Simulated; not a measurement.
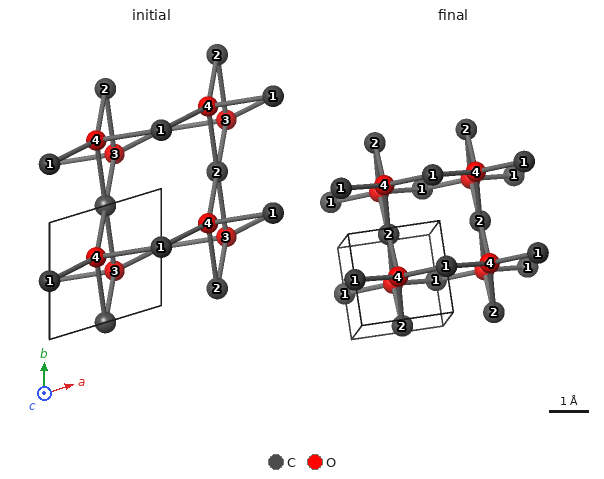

The structure of solid CO (built on the tenorite_15 type) (coarse preliminary run) before (left) and after (right) a relaxation, at one scale.

A ball-and-stick model of the cell of the calculation, repeated 2 × 2 × 1 with one cell outlined, seen along the c axis.

Case: tenorite type (C2/c, No. 15).

Level of theory: DFT r2SCAN, scalar-relativistic, plane waves, PAW.

The input:
```yaml
crystal:
  lattice:
    - [2.481905584, -1.8136452061, 0.0]
    - [2.481905584, 1.8136452061, 0.0]
    - [-0.900866496, 0.0, 5.3603586037]
  atoms:
    - { symbol: C, position: [0.0, 0.5, 0.0] }
    - { symbol: C, position: [0.5, 0.0, 0.5] }
    - { symbol: O, position: [0.5816, 0.4184, 0.25] }
    - { symbol: O, position: [0.4184, 0.5816, 0.75] }
basis:
  ecutwfc: 500
kpoints:
  mp_grid: { grid: [6, 6, 4] }
hamiltonian:
  xc: r2scan
scf:
  occupations: { method: gaussian, width: 0.1 }
  lower_state_search: "off"
output:
  forces: true
  stress: true
  eigenvalues: true
relax:
  adjacent_minimum: "off"
  f_tol: 0.04
  max_steps: 70
  cell: { stress_tol: 0.4 }
```

Command:
```bash
dft run input.yaml --threads 1 --pin off --max-ram 2560MiB --backend cpu --events-out ev --progress --plain --runs-dir out
```

> Summarise the run.

The energy falls by 849 meV per atom in 9 accepted moves (10 points after the start). The largest force component goes from 0.44 to 0.00048 eV/Å. Pressure: −26.83 GPa at the start and 0.02 GPa at the end. The SCF was repeated once at an unchanged geometry on a basis and grid sized afresh for the cell, which shifted the energy by 2.5 meV per atom at most. The largest moves relative to the cell, 0.28 Å, are those of O3 and O4. O4 goes along [1 −1 0]. C stays in place. The drawn cell changes as follows: a = b 3.074 → 2.416 Å (−21.4 %), c 5.436 → 4.837 Å (−11.0 %), α 97.7° → 90.0°, β 97.7° → 90.0°, γ 72.3° → 90.0°; the volume changes by −41.5 %. Among the contacts that change: C1–O3 2.078 → 1.709 Å. The space group (tolerance 0.01 Å) goes from C2/c (No. 15) to P4_2/mmc (No. 131).

Run time: the r2SCAN cell relaxation behind this (4 atoms in its input) took 71 s (wall time) on one thread of Arm Neoverse V1, with a peak memory of 0.43 GiB. The host was shared with other jobs. The program was a development build.
